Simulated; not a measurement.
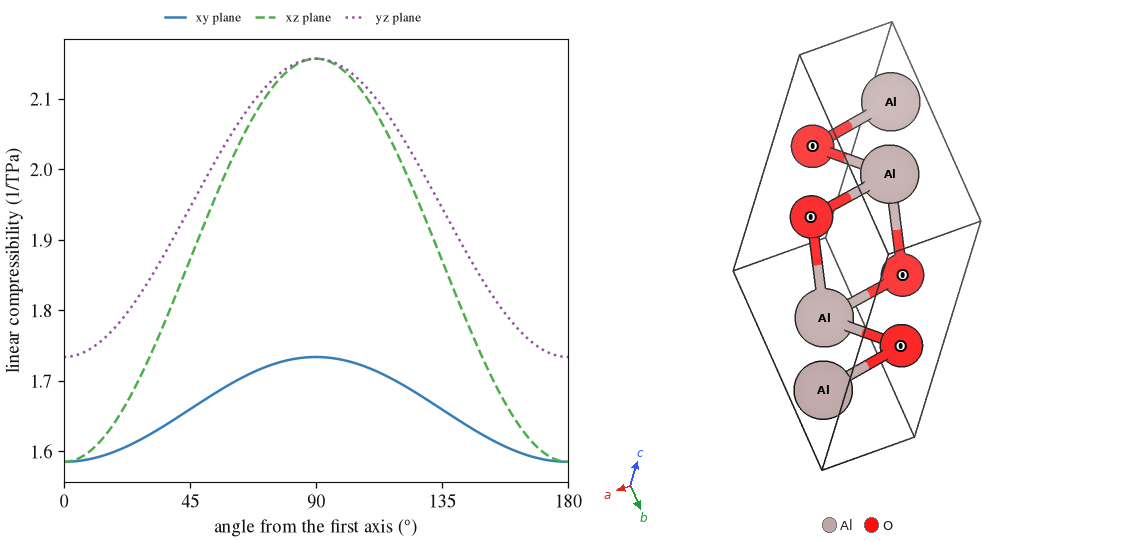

The plot gives the computed linear compressibility under hydrostatic pressure as a function of direction in the xy, xz and yz planes for Al₂O₃, space group Immm (No. 71) (cell built by us, not taken from a database). The cell is drawn beside the plot.

Structure:
```yaml
crystal:
  lattice:
    - [-1.39952, 1.86835, 4.40207]
    - [1.39952, -1.86835, 4.40207]
    - [1.39952, 1.86835, -4.40207]
  atoms:
    - { symbol: Al, position: [0.65547, 0.65547, 0.00000] }
    - { symbol: Al, position: [0.34453, 0.34453, 0.00000] }
    - { symbol: O, position: [0.50000, 0.00000, 0.50000] }
    - { symbol: O, position: [0.19638, 0.69638, 0.50000] }
    - { symbol: O, position: [0.80362, 0.30362, 0.50000] }
```

Calculation: elastic stress-strain coefficients at zero temperature from small strains of the given cell, Voigt order xx yy zz yz xz xy, Cartesian axes of the cell vectors; plane waves with PAW datasets, Γ-centred k mesh. Level: PBE, no spin polarisation.

```
         setting     value
     wave cutoff    420 eV
          k mesh  10×10×10
     occupations     fixed
            ions   relaxed
strain amplitude     0.002
```

Q: How much does each axis shrink under pressure?

A: The linear compressibility is 1.59, 1.73 and 2.16 1/TPa along x, y and z.

The PBE elastic-constant run behind this (5 atoms in its input) took 6.8 min of wall time on one thread of Arm Neoverse V2, with a peak memory of 0.51 GiB. Command: `dft run input.yaml --threads 1 --pin off --max-ram 3072MiB --backend cpu --events-out ev --progress --plain --runs-dir out`. The host was shared, so the time is rough. The program was a development build.
